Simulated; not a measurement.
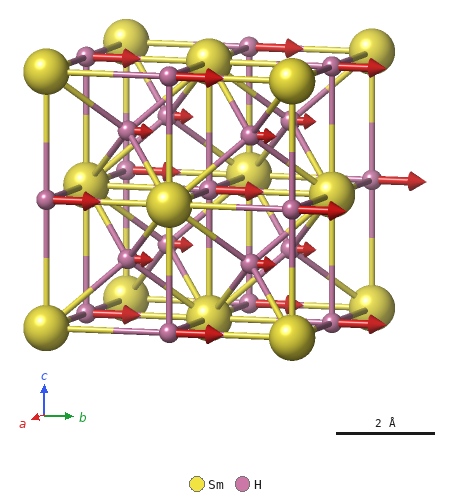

The lowest optical mode of solid SmH3 (a generated structure), space group Fm-3m (No. 225), at the zone centre. The red arrows give the relative displacements of the atoms. The picture is a ball-and-stick view of the conventional cell (4 times the calculation's cell), seen slightly off an axis. Lengths and directions refer to the drawn axes.

The calculation used DFT PBE, scalar-relativistic, plane waves, PAW; 4f electrons in the core of a trivalent norm-conserving potential.

Input
```yaml
crystal:
  lattice:
    - [0.0, 2.6565901262, 2.6565901262]
    - [2.6565901262, 0.0, 2.6565901262]
    - [2.6565901262, 2.6565901262, 0.0]
  atoms:
    - { symbol: Sm, position: [0.0, 0.0, 0.0] }
    - { symbol: H, position: [0.25, 0.25, 0.25] }
    - { symbol: H, position: [0.75, 0.75, 0.75] }
    - { symbol: H, position: [0.5, 0.5, 0.5] }
basis:
  ecutwfc: 690
kpoints:
  mp_grid: { grid: [16, 16, 16] }
hamiltonian:
  xc: pbe
  pseudopotentials:
    kind: paw
    paw: { Sm: "pseudopotentials/pbe/nc/lanthanide_3plus/Sm.nc.paw" }
scf:
  occupations: { method: fermi_dirac, width: 0.15 }
output:
  eigenvalues: true
phonons:
  method: dfpt
  eigenvectors: true
  qmesh: [2, 2, 2]
  temperatures: { t_max: 1000, t_step: 100 }
  qpath:
    path:
      - [[0.0, 0.0, 0.0], [0.5, 0.0, 0.5], [0.625, 0.25, 0.625]]
      - [[0.375, 0.375, 0.75], [0.0, 0.0, 0.0], [0.5, 0.5, 0.5], [0.5, 0.25, 0.75], [0.5, 0.0, 0.5]]
    npoints: 8
```

Launched with:
```bash
dft run input.yaml --threads 1 --pin off --max-ram 2560MiB --backend cpu --events-out ev --progress --plain --runs-dir out
```

The frequencies depend somewhat on the k-mesh and the smearing.

Is the structure stable against all modes at this point?

No. This is the T₁u mode (triply degenerate; one member of the set is drawn) at 220i cm⁻¹, the lowest optical level, infrared-active by symmetry. The Sm atoms hardly move; the kinetic energy is shared as H 98 %, Sm 2 %. In this calculation the crystal has no gap, so free carriers would screen its infrared response. The frequency is imaginary, so the structure is unstable against this distortion. Freezing in the drawn pattern lowers the space group from Fm-3m to I4mm (No. 107).

Cost: the PBE phonon run behind this took 11 min (wall time) on one thread of Intel Xeon at 2.7 GHz, with a peak memory of 1.8 GiB. The host was shared, and the program was a development build.
